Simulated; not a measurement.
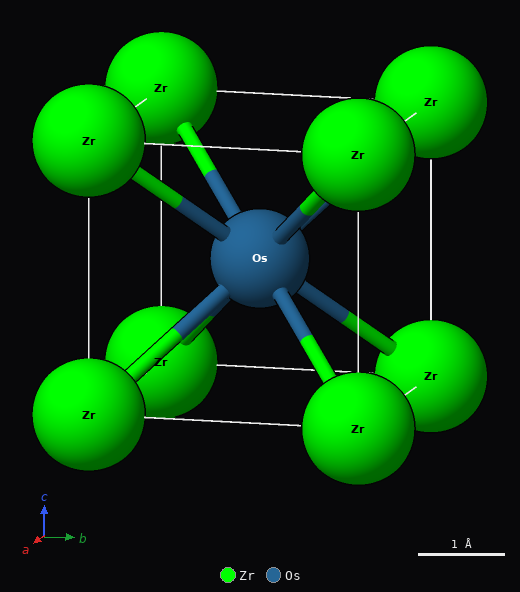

Reference structure: solid ZrOs (built on the CsCl type). A ball-and-stick model of the cell of the calculation, seen slightly off an axis.

The calculation used DFT PBE, scalar-relativistic, plane waves, PAW. (plane-wave cutoff 420 eV; k-point mesh 10 × 10 × 10; occupations gaussian; smearing width 0.05 eV; no spin polarisation)

The variant: The cell is strained by +0.5 % along [1 0 −1], −0.5 % along [1 0 1], none along the third axis (volume 0.0 %), the atoms keeping their fractional coordinates. No relaxation follows.

**What does the calculation give for the changed structure?**

Some distances before and after: Os–Zr 2.841 → 2.832 to 2.851 Å. The space group (tolerance 0.01 Å) goes from Pm-3m (No. 221) to Cmmm (No. 65). The energy changes by less than 1 meV per atom. The pressure goes from 0.0 to 0.0 GPa. The principal stresses (compression positive) are 0.9 GPa along [1 0 1], −0.9 GPa along [1 0 −1], none along the third axis. All forces vanish by symmetry.

Time and hardware: of two timed runs behind this (PBE single point; inputs of 2 atoms), the shorter took 1.7 s of wall time and the longer 3.5 s, on 2 threads of Arm Neoverse V1. The hosts were shared, and the program was a development build.
